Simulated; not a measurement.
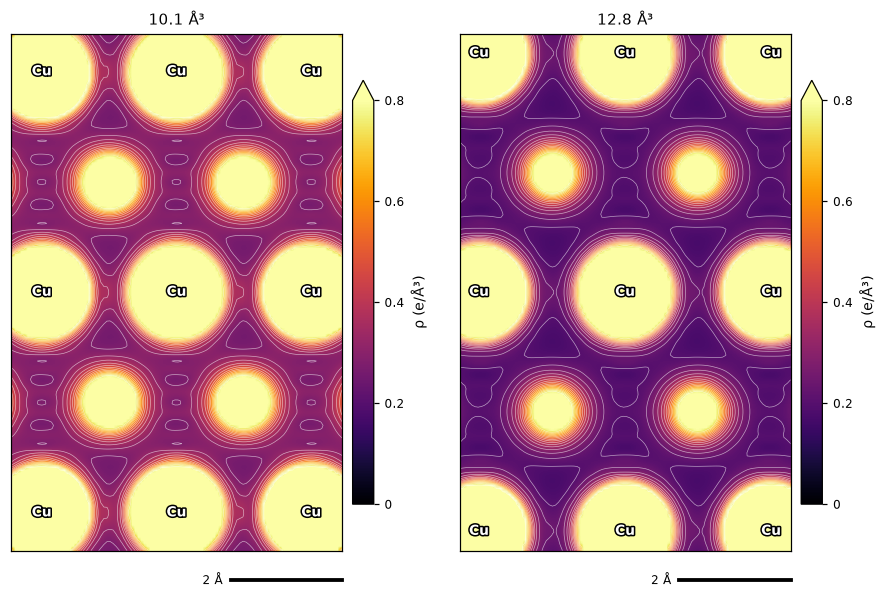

Cu. The valence charge density (pseudo) of cells scaled evenly to different volumes (given per atom above each panel), on the (100) plane of each (indices in the axes of the cell below), at one length scale and on one colour scale.

A generated structure, not necessarily the stable one; computed without spin polarisation.

Computed with DFT, r2SCAN, plane waves (500 eV) with PAW, scalar-relativistic.

Core electrons are frozen (PAW), and the valence fields are smoothed inside the atomic spheres.

The largest cell:

```xyz
2
Lattice="2.6262 0.0000 0.0000 -1.3131 2.2743 0.0000 0.0000 0.0000 4.2980" Properties=species:S:1:pos:R:3 pbc="T T T"
Cu    0.0000    1.5162    1.0745
Cu    1.3131    0.7581    3.2235
```

| volume (Å³/atom) | Cu–Cu contact in the plane (Å) | ρ at its midpoint (e/Å³) | pressure (GPa) | 
| --- | --- | --- | --- |
| 10.09 | 2.423 | 0.360 | 28.4 | 
| 10.54 | 2.460 | ? | ? | 
| 12.84 | 2.626 | 0.241 | −13.7 | 

Question: Estimate the missing row, and compare with the calculation.

Answer: Over the known rows ln ρ falls by 1.98 per Å of Cu–Cu distance (the line through the two), which gives 0.335 e/Å³ at 2.460 Å; the calculation gives 0.339 e/Å³. For the pressure, a straight line in volume between the neighbouring rows gives 21.5 GPa; the calculation gives 16.5, lower because pressure rises ever faster on compression.

Time and hardware: 3 timed runs behind this (r2SCAN equation of state; inputs of 2 atoms) took 14 to 18 s of wall time each, on one thread of Intel Xeon Platinum 8259CL (Skylake/Cascade Lake). Launch command: `dft run input.yaml --threads 1 --pin off --max-ram 3584MiB --backend cpu --events-out ev --progress --plain --runs-dir out`. The hosts were shared, so the times are rough. The program was a development build.
